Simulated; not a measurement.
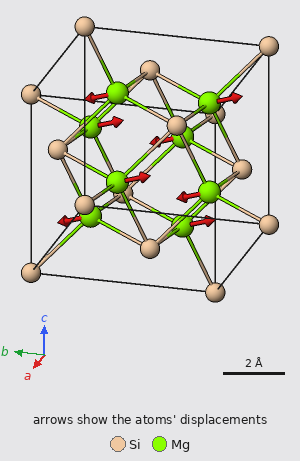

The lowest optical mode of crystalline Mg₂Si (a generated structure) at a fixed volume, space group Fm-3m (No. 225), at the zone centre. The red arrows give the relative displacements of the atoms. A ball-and-stick model of the conventional cell (4 times the calculation's cell), seen from a free direction. Lengths and directions refer to the drawn axes.

These are results of an electronic-structure code, DFT LDA, scalar-relativistic, plane waves, PAW, not measurements. Settings: plane-wave cutoff 420 eV; k-point mesh 12 × 12 × 12; occupations fermi dirac; smearing width 0.15 eV; no spin polarisation.

Frequencies are those without the non-analytic (LO–TO) term.

Q: Is the structure stable against all modes at this point?

A: Yes: this softest mode has a real frequency, and so have all others here. That speaks for this wave vector alone: the rest of the zone isn't judged here. This is the T₂g mode (triply degenerate; one member of the set is drawn) at 239 cm⁻¹, the lowest optical level, Raman-active by symmetry. The Si atoms stay at rest; all motion is along [1 1 0]; atoms of one kind move against one another, with no net shift of their sublattice; it stretches short Mg–Si bonds (2.77 Å).

The LDA phonon run behind this took 78 s (wall time) on one thread (processor not recorded). Command: `dft run input.yaml --threads 1 --pin off --max-ram 1228MiB --backend cpu --events-out ev --progress --plain --runs-dir out`. The program was a development build.
